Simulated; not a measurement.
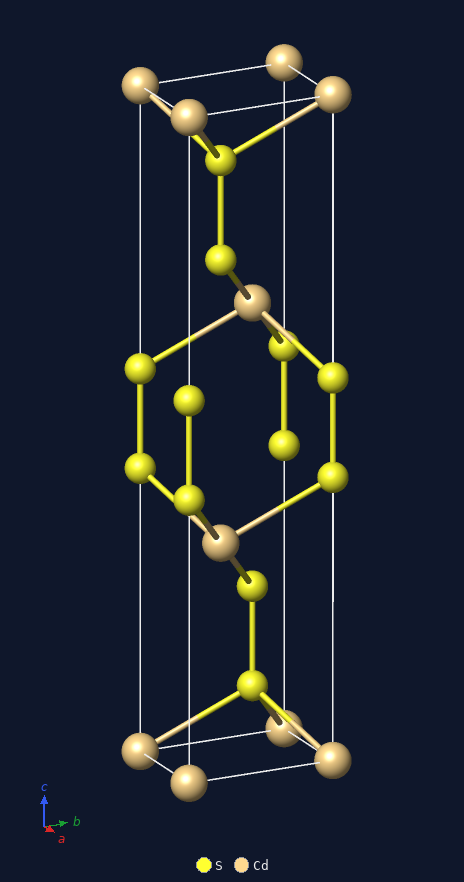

This ball-and-stick model is shown slightly off an axis. Lines trace the edges of the drawn cell (a repeat of the simulation cell). Cell: a = 4.18 Å, b = 4.18 Å, c = 14.07 Å, α = 90.04°, β = 89.96°, γ = 120.02°.

Origin of the cell: a structure type filled with these elements by a generator (whether the compound takes this form wasn't checked). Earlier steps of the study may have refined or changed the cell and positions. The program was used for an electronic-structure calculation on it.

Explain the picture.

Answer. The material is CdS2. Within 0.01 Å the space group is R-3m (No. 166), rhombohedral (trigonal R). The cell comprises 3 formula units: 3 Cd, 6 S. The neighbours of S are three Cd and one S in a distorted tetrahedral arrangement (about 2.7 Å to Cd, 2.1 Å to S). Around each Cd lie six S in a distorted octahedral arrangement at about 2.7 Å. The bonds build a three-dimensional framework.

All computed values are from DFT LDA, scalar-relativistic, plane waves, PAW. Settings: plane-wave cutoff 420 eV, k-points about 0.13 Å⁻¹ apart, Gaussian smearing of 0.1 eV, no spin polarisation.

Is the electronic structure metallic or gapped?

Answer. A metal: bands cross the Fermi level.

How charged are the atoms, by the Bader scheme?

Answer. Cd +0.82 e; S -0.41 e.

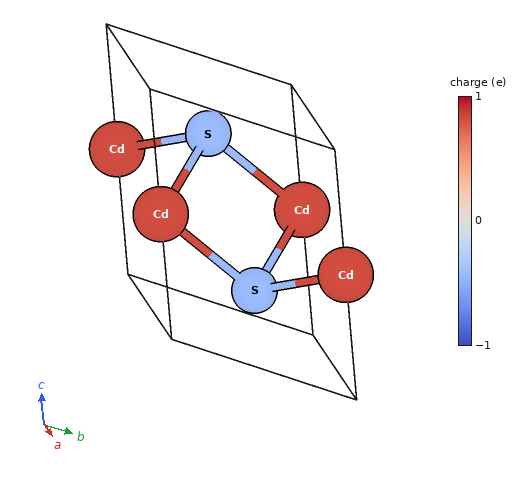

The atoms coloured by those charges. The run's cell of 3 atoms is drawn, so axes and origin can differ from the first picture.

Is the structure in equilibrium?

Answer. No. The largest force is 0.13 eV/Å, on S. The pressure is -4.9 GPa, so the cell would contract.

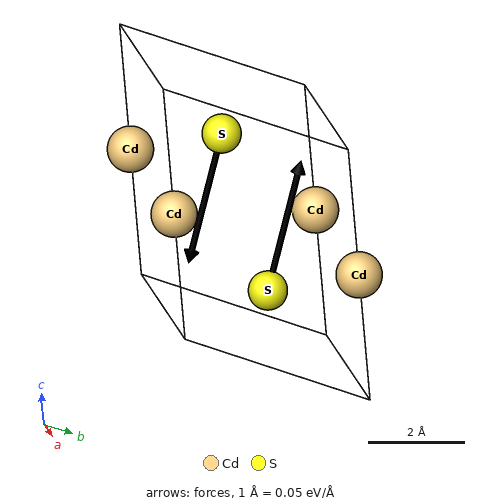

The forces as arrows. The run's cell of 3 atoms is drawn, so axes and origin can differ from the first picture.

The LDA single point behind this (3 atoms in its input) took 96 s of wall time on one thread of Intel Xeon Platinum 8375C (Ice Lake), with a peak memory of 1.2 GiB. The command was `dft run input.yaml --threads 1 --pin off --max-ram 2560MiB --backend cpu --events-out ev --progress --plain --runs-dir out`. The host was shared, and the program was a development build.
